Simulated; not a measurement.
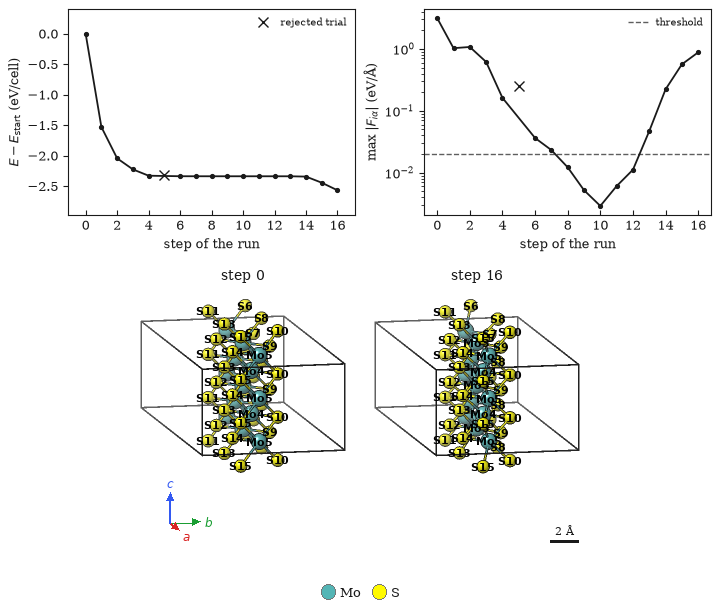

First and last geometry of a relaxation of a wire of composition MoS2, with the history of the run. A ball-and-stick model of the 2 repeat of the cell, with the vacuum cut short (origin shifted), seen slightly off an axis.

Case: zigzag ribbon, 5 formula units a period, edge spins opposed.

The calculation used DFT PBE, scalar-relativistic, plane waves, PAW.

Input file:
```yaml
crystal:
  lattice:
    - [21.9, 0.0, 0.0]
    - [0.0, 12.5, 0.0]
    - [0.0, 0.0, 3.1930929251]
  atoms:
    - { symbol: Mo, position: [0.2474612247, 0.5, 0.5], spin: 1.0 }
    - { symbol: Mo, position: [0.3737306123, 0.5, 0.0] }
    - { symbol: Mo, position: [0.5, 0.5, 0.5] }
    - { symbol: Mo, position: [0.6262693877, 0.5, 0.0] }
    - { symbol: Mo, position: [0.7525387753, 0.5, 0.5], spin: -1.0 }
    - { symbol: S, position: [0.2053714288, 0.6266793047, 1.0], spin: 1.0 }
    - { symbol: S, position: [0.3316408165, 0.6266793047, 0.5] }
    - { symbol: S, position: [0.4579102041, 0.6266793047, 0.0] }
    - { symbol: S, position: [0.5841795918, 0.6266793047, 0.5] }
    - { symbol: S, position: [0.7104489794, 0.6266793047, 1.0] }
    - { symbol: S, position: [0.2895510206, 0.3733206953, 0.0] }
    - { symbol: S, position: [0.4158204082, 0.3733206953, 0.5] }
    - { symbol: S, position: [0.5420897959, 0.3733206953, 0.0] }
    - { symbol: S, position: [0.6683591835, 0.3733206953, 0.5] }
    - { symbol: S, position: [0.7946285712, 0.3733206953, 1.0], spin: -1.0 }
basis:
  ecutwfc: 420
kpoints:
  mp_grid: { grid: [1, 1, 28] }
hamiltonian:
  xc: pbe
scf:
  occupations: { method: gaussian, width: 0.05 }
  lower_state_search: "off"
output:
  forces: true
  stress: true
  eigenvalues: true
  populations: true
  write_density: true
  write_potential: true
  elf: true
  volumetric_format: npy
magnetization:
  spin_polarized: true
relax:
  adjacent_minimum: "off"
  f_tol: 0.02
  max_steps: 45
  cell: { fix: [a, b, alpha, beta, gamma], stress_tol: 0.03 }
```

Launched with:
```bash
dft run input.yaml --threads 4 --pin off --max-ram 11264MiB --backend cpu --events-out ev --progress --plain --runs-dir out
```

Question: Read the history and describe the run.

Answer: The run was cut off at its time limit before the relaxation converged, so the last structure is only a point on the way. The largest move relative to the centre of the atoms is that of S6, 0.74 Å. By element the largest moves are S 0.74 Å, Mo 0.36 Å. Along the periodic axis the drawn cell goes c 6.386 → 6.330 Å (−0.9 %). Near-neighbour distances that change, for instance: Mo2–Mo3 3.193 → 2.750 Å, Mo4–Mo5 3.193 → 2.895 Å, Mo1–S7 2.430 → 2.254 Å, Mo3–S9 2.430 → 2.599 Å. Bond angles that change, for instance: S10–Mo5–S15 180.0° → 146.1°, S6–Mo1–S11 180.0° → 147.6°, S6–Mo1–S7 82.1° → 109.3°. Over 15 accepted moves (16 points after the start) the energy falls by 2.567 eV per cell of the calculation. The largest force component goes from 3.1 to 0.88 eV/Å. The line search rejected the trial step at point 5 of the run, counted from 0. The program noted that the starting moments weren't kept. The run took 39 min on 4 threads of Intel(R) Xeon(R) Platinum 8259CL CPU @ 2.50GHz (Skylake/Cascade Lake), on a shared host, peak memory 3.1 GiB.

```
step  E − E(0), meV/atom  largest force component, eV/Å      note
   0                0.00                         3.1382          
   1             -101.93                         1.0273          
   2             -136.16                         1.0738          
   3             -148.24                         0.6156          
   4             -155.16                         0.1620          
   5             -154.62                         0.2479  rejected
   6             -155.73                         0.0364          
   7             -155.76                         0.0232          
   8             -155.77                         0.0122          
   9             -155.77                         0.0052          
  10             -155.77                         0.0029          
  11             -155.77                         0.0061          
  12             -155.77                         0.0112          
  13             -155.79                         0.0470          
  14             -156.13                         0.2225          
  15             -162.82                         0.5637          
  16             -171.10                         0.8798
```
